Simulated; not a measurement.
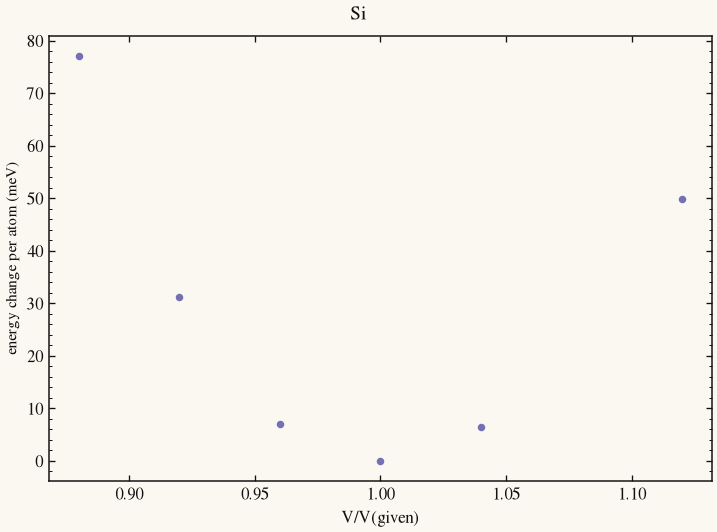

The picture above shows the energy change per atom against V/V(given) for Si, space group P6/mmm (No. 191).

Starting cell:
```cif
data_structure
_symmetry_space_group_name_H-M 'P 1'
_symmetry_Int_Tables_number 1
_cell_length_a 4.4311
_cell_length_b 4.4311
_cell_length_c 2.5403
_cell_angle_alpha 90.000
_cell_angle_beta 90.000
_cell_angle_gamma 120.000
_cell_volume 43.20
loop_
_atom_site_label
_atom_site_type_symbol
_atom_site_fract_x
_atom_site_fract_y
_atom_site_fract_z
_atom_site_occupancy
Si1 Si 0.00000 0.00000 0.00000 1
Si2 Si 0.33333 0.66667 0.50000 1
Si3 Si 0.66667 0.33333 0.50000 1
```

Computed with an electronic-structure code: plane-wave DFT, scalar-relativistic PAW made under PBE with cores redone for the functional, no dispersion; the given relaxed cell is scaled uniformly, energy at zero smearing counts from the unscaled cell, pressure at the given Fermi-Dirac smearing is positive in compression. Level: r2SCAN, no spin polarisation.

```
       setting   value
   wave cutoff  500 eV
smearing width  0.1 eV
        k mesh  9×9×14
```

V(given) is 14.40 Å³/atom.

The point at V/V(given) 1.08 is left out of the plot. What does the calculation give there?

```tsv
V/V(given)	energy change per atom (meV)
1.08	23.78
```

Timing: 7 timed runs behind this (r2SCAN equation of state; inputs of 3 atoms) needed 7.9 to 12 s of wall time each (median 9.9 s), on one thread of Intel Xeon Platinum 8259CL (Skylake/Cascade Lake). Launch command: `dft run input.yaml --threads 1 --pin off --max-ram 3584MiB --backend cpu --events-out ev --progress --plain --runs-dir out`. The hosts were shared, and the program was a development build.
